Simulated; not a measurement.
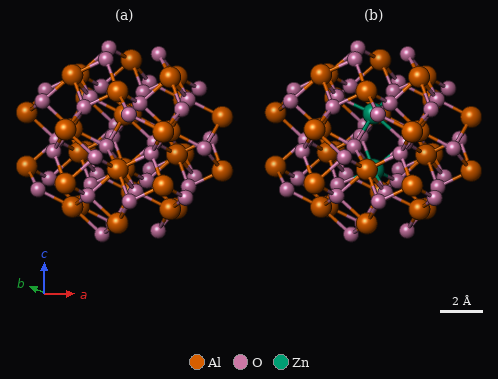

Left: perfect Al₂O₃. Right: the same region with a pair of point defects, after relaxing the atoms in a supercell of 120 sites. A ball-and-stick model of the atoms within 5.1 Å of one point, seen slightly off an axis.

Theory: DFT, PBEsol, PAW, plane waves. Settings: plane-wave cutoff 420 eV; k-point mesh 1 × 1 × 1; mesh shifted by (0.25, 0.25, 0.25); no spin polarisation. Fermi-Dirac smearing of 0.01 eV. The axes drawn are those of the host's conventional cell.

> What kind of defect was made?

Two aluminium atoms are replaced by zinc, the two sites 2.7 Å apart.

The charge state of the cell is 0.

> How does the lattice respond?

One site: in the host the Al atom has 6 O at 1.86 to 1.97 Å; the Zn atom ends with 6 O at 1.95 to 2.10 Å. The other site: in the host the Al atom has 6 O at 1.86 to 1.97 Å; the Zn atom ends with 6 O at 1.95 to 2.10 Å. Of the host's atoms, an oxygen atom moves furthest from its site, by 0.13 Å. The Zn atom itself moves about 0.06 Å from where it was put, the exact value depending on how a shift of the host is counted. The Zn atom itself moves about 0.05 Å from where it was put, the exact value depending on how a shift of the host is counted.

Time and hardware: the PBEsol relaxation behind this (120 atoms in its input) took 6 s of wall time on one NVIDIA GB200 GPU, with 8 threads of Arm Neoverse V2. The command was `dft run in.yaml --threads 8 --pin off --max-ram 118750MiB --runs-dir r --events-out ev --progress --plain --backend cuda --devices 0, --max-vram 170GiB`. The machine was shared with other jobs. The program was a development build.
